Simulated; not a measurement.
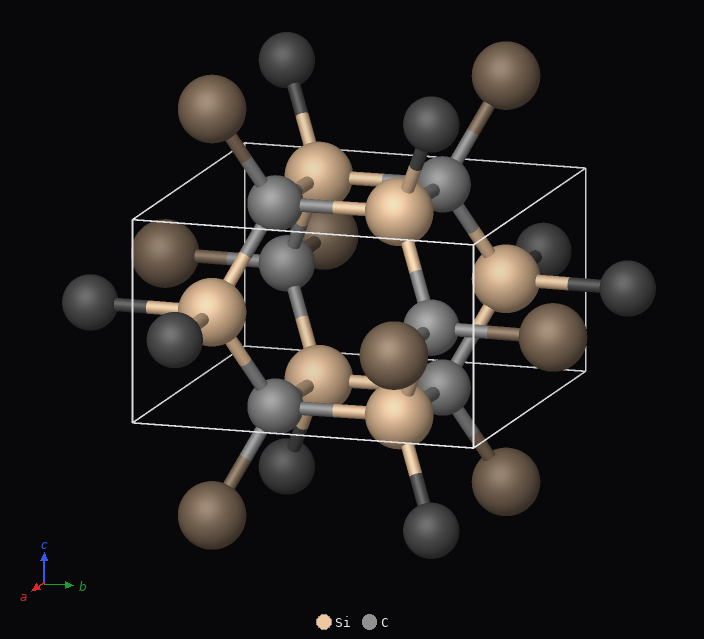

Ball-and-stick representation of a periodic structure, projected slightly off an axis. Lines trace the edges of the simulation cell. Periodic images bonded to atoms of the box are shown as well, in fainter colours.

The run was set up as follows:
```yaml
crystal:
  lattice:
    - [5.3229435569, 0.0, 0.0]
    - [0.0, 5.3229435569, 0.0]
    - [0.0, 0.0, 3.0926496458]
  atoms:
    - { symbol: Si, position: [0.6755857371, 0.6755857371, 0.0] }
    - { symbol: Si, position: [0.8244142629, 0.1755857371, 0.5] }
    - { symbol: Si, position: [0.3244142629, 0.3244142629, 0.0] }
    - { symbol: Si, position: [0.1755857371, 0.8244142629, 0.5] }
    - { symbol: C, position: [0.8154412519, 0.8154412519, 0.5] }
    - { symbol: C, position: [0.6845587481, 0.3154412519, 0.0] }
    - { symbol: C, position: [0.1845587481, 0.1845587481, 0.5] }
    - { symbol: C, position: [0.3154412519, 0.6845587481, 0.0] }
basis:
  ecutwfc: 500
kpoints:
  mp_grid: { grid: [6, 6, 10] }
  band_path:
    path:
      - [[0.0, 0.0, 0.0], [0.0, 0.5, 0.0], [0.5, 0.5, 0.0], [0.0, 0.0, 0.0], [0.0, 0.0, 0.5], [0.0, 0.5, 0.5], [0.5, 0.5, 0.5], [0.0, 0.0, 0.5]]
      - [[0.0, 0.5, 0.0], [0.0, 0.5, 0.5]]
      - [[0.5, 0.5, 0.0], [0.5, 0.5, 0.5]]
    npoints: 14
hamiltonian:
  xc: r2scan
scf:
  occupations: { method: gaussian, width: 0.02 }
  n_extra_bands: 20
output:
  forces: true
  stress: true
  eigenvalues: true
  populations: true
  dos: { projected: true, de: 0.02, nscf_kmesh: { grid: [9, 9, 15] } }
  bader: true
  write_density: true
  write_potential: true
  elf: true
  volumetric_format: npy
```
Run as:
```sh
dft run input.yaml --threads 1 --pin off --max-ram 2560MiB --backend cpu --events-out ev --progress --plain --runs-dir out
```

Setup: unnamed code, DFT r2SCAN, scalar-relativistic, plane waves, PAW; a basis cut at 500 eV, 6×6×10 k-mesh, Gaussian smearing of 0.02 eV, no spin polarisation.

**How are the electrons shared out in a Bader analysis?**

Si +2.87 e; C -2.87 e.

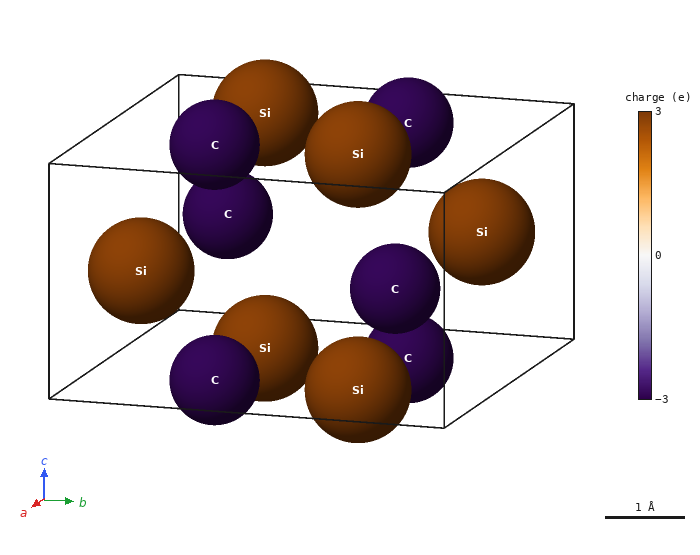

The atoms coloured by those charges.

Its origin is a structure type filled with these elements by a generator (whether the compound takes this form wasn't checked). Earlier steps of the study may have refined or changed the cell and positions. It was run through an electronic-structure code as a DFT input.

Time and hardware: the r2SCAN single point behind this (8 atoms in its input) took 2.2 min of wall time on one thread of Arm Neoverse V2, with a peak memory of 0.64 GiB. The host was shared with other jobs. The program was a development build.
